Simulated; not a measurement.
System: KNbO₃, space group Pm-3m (No. 221) (cell built by us, not taken from a database).

Input of the run:
```
crystal:
  lattice:
    - [3.9864902692, 0.0, 0.0]
    - [0.0, 3.9864902692, 0.0]
    - [0.0, 0.0, 3.9864902692]
  atoms:
    - { symbol: K, position: [0.0, 0.0, 0.0] }
    - { symbol: Nb, position: [0.5, 0.5, 0.5] }
    - { symbol: O, position: [0.5, 0.5, 0.0] }
    - { symbol: O, position: [0.5, 0.0, 0.5] }
    - { symbol: O, position: [0.0, 0.5, 0.5] }
kpoints:
  mp_grid: { grid: [6, 6, 6] }
hamiltonian:
  xc: pbesol
scf:
  occupations: { method: fixed }
phonons:
  method: dfpt
  dielectric: true
  qpoints: [[0, 0, 0]]
  rigid_motions: translations
```

Command:
```bash
dft run input.yaml --threads 4 --pin off --max-ram 7372MiB --backend cpu --events-out ev --progress --plain --runs-dir out
```

Computed with an electronic-structure code: perturbation theory at the zone centre of a relaxed insulator, optical modes (intensities summed over a level), dielectric tensors and Born charges, a negative frequency is imaginary, spin-unpolarised plane waves. Level: PBEsol.

periodic directions 3; potentials PAW; wave cutoff 420 eV; k mesh 6×6×6.

What does the calculation give for the infrared spectrum of the zone-centre phonons?

Three modes are imaginary, the softest at 201.7i cm⁻¹, so the structure is dynamically unstable. The strongest infrared line is at 485.6 cm⁻¹, followed by 181.3 (8 % of it).

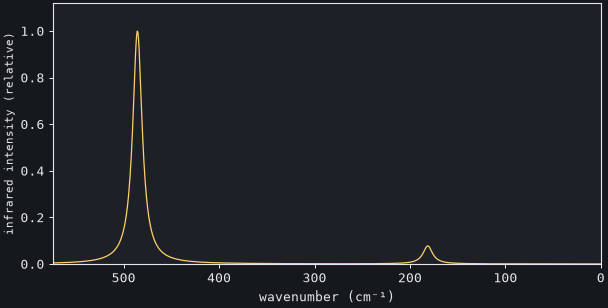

Lines are broadened by Lorentzians of 12 cm⁻¹ full width; the spectrum is scaled to its strongest line. These are zero-field (TO) frequencies; inactive modes don't show. Modes with imaginary frequency are left out of the spectrum.

Caveats: response not fully shown to be converged on the k mesh.

Time and hardware: the PBEsol phonon run behind this took 17 s of wall time on 4 threads of Intel Xeon 6975P-C (Granite Rapids), with a peak memory of 0.81 GiB. The host was shared, and the program was a development build.
